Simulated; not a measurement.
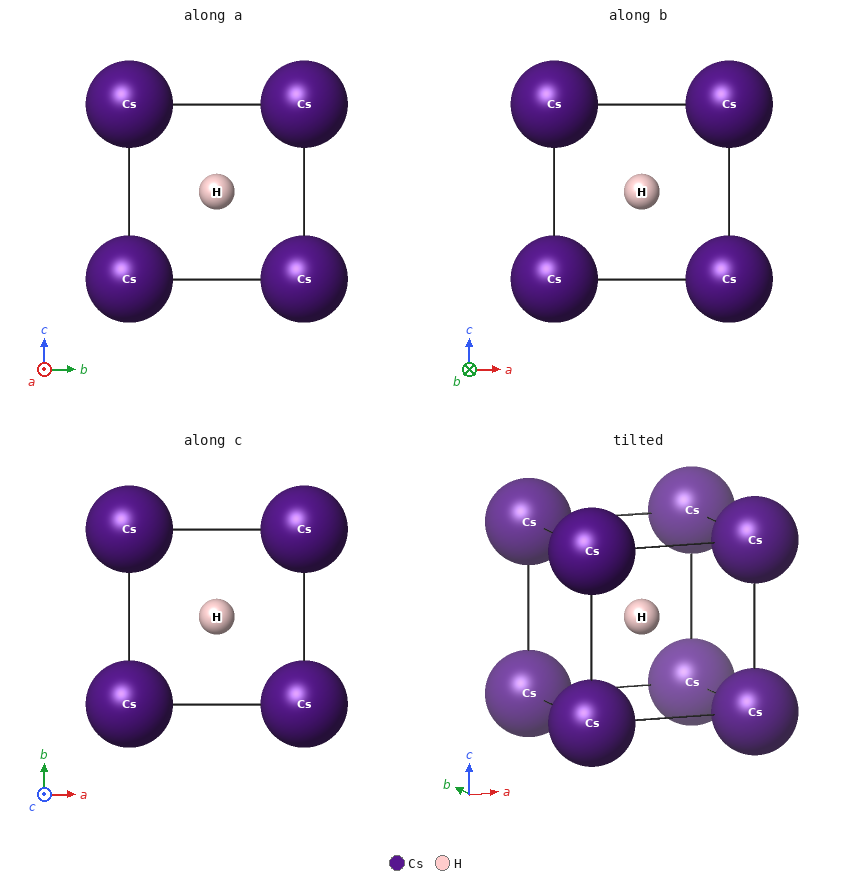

This spheres-only model is shown along the a axis, along the b axis, along the c axis and slightly off an axis. Thin lines show the conventional unit cell, with boundary atoms drawn in all their periodic places.

Lattice parameters: a = 3.6815 Å, b = 3.6815 Å, c = 3.6815 Å, α = 90.000°, β = 90.000°, γ = 90.000°.

> Reconstruct the structure as a CIF in P1 with every atom of the cell.

```cif
data_structure
_symmetry_space_group_name_H-M 'P 1'
_symmetry_Int_Tables_number 1
_cell_length_a 3.6815
_cell_length_b 3.6815
_cell_length_c 3.6815
_cell_angle_alpha 90.000
_cell_angle_beta 90.000
_cell_angle_gamma 90.000
_cell_volume 49.90
loop_
_atom_site_label
_atom_site_type_symbol
_atom_site_fract_x
_atom_site_fract_y
_atom_site_fract_z
_atom_site_occupancy
Cs1 Cs 0.0000 0.0000 0.0000 1
H1 H 0.5000 0.5000 0.5000 1
```

Starting structure: a structure type filled with these elements by a generator (whether the compound takes this form wasn't checked). Earlier steps of the study may have refined or changed the cell and positions. The program was used for an electronic-structure calculation on it.

Run time: the run behind this (2 atoms in its input) took 29 s (wall time) on one NVIDIA H100 GPU, with 2 threads of AMD EPYC 7R13 (Zen 3). The host was shared, so the time is rough. The program was a development build.
